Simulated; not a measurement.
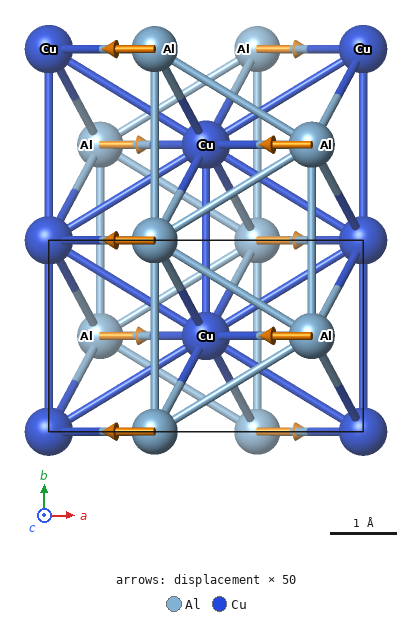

A relaxation of solid Al₂Cu (a generated structure, set up in C2/m). The starting structure is drawn; orange arrows show the displacements (the part carried along by the change of the cell is left out), magnified 50 times.

The picture is a ball-and-stick view of the conventional cell (2 times the calculation's cell), repeated 1 × 2 × 1 with one cell outlined, seen along the c axis. Lengths and directions refer to the drawn axes.

All numbers below come from an electronic-structure code, DFT PBE, scalar-relativistic, plane waves, PAW.

Input file:
```yaml
crystal:
  lattice:
    - [2.4089500209, -1.4665302771, 0.0]
    - [2.4089500209, 1.4665302771, 0.0]
    - [-0.0098491679, 0.0, 6.2640554053]
  atoms:
    - { symbol: Al, position: [0.6633447992, 0.6633447992, 0.1831024066] }
    - { symbol: Al, position: [0.3366552008, 0.3366552008, 0.8168975934] }
    - { symbol: Cu, position: [0.0, 0.0, 0.5] }
basis:
  ecutwfc: 420
kpoints:
  mp_grid: { grid: [18, 18, 8] }
hamiltonian:
  xc: pbe
scf:
  occupations: { method: gaussian, width: 0.1 }
output:
  forces: true
  stress: true
  eigenvalues: true
relax:
  adjacent_minimum: "off"
  f_tol: 0.01
  max_steps: 80
  cell: { stress_tol: 0.05 }
```

Launched with:
```bash
dft run input.yaml --threads 1 --pin off --max-ram 2560MiB --backend cpu --events-out ev --progress --plain --runs-dir out
```

Q: What did the optimiser do to the structure, and how much energy did it gain?

A: The largest moves relative to the cell, 0.017 Å, are those of Al1 and Al2. Al2 goes along [−3 0 −1]. Cu stays in place. Cell: a 4.818 → 4.965 Å (+3.0 %), b 2.933 → 2.868 Å (−2.2 %), c 6.264 → 6.225 Å (−0.6 %). Volume +0.1 %. Near-neighbour distances that change, for instance: Al1–Al1 2.933 → 2.868 Å, Cu3–Cu3 2.933 → 2.868 Å, Al1–Al1 (another image) 2.820 → 2.867 Å, Cu3–Cu3 (another image) 2.820 → 2.867 Å. The space group (tolerance 0.01 Å) goes from C2/m (No. 12) to P-3m1 (No. 164). The energy falls by 5.9 meV per atom in 5 accepted moves (6 points after the start). The largest force component goes from 0.0025 to 0.00022 eV/Å. The pressure goes from 0.07 to 0.01 GPa. At 1 point the geometry stayed and the basis and grid were re-selected for the new cell (energy shift of 0.1 meV per atom at most each time).

The PBE cell relaxation behind this (3 atoms in its input) took 2.1 min (wall time) on one thread of Intel Xeon Platinum 8488C (Sapphire Rapids), with a peak memory of 0.79 GiB. The host was shared, so the time is rough. The program was a development build.
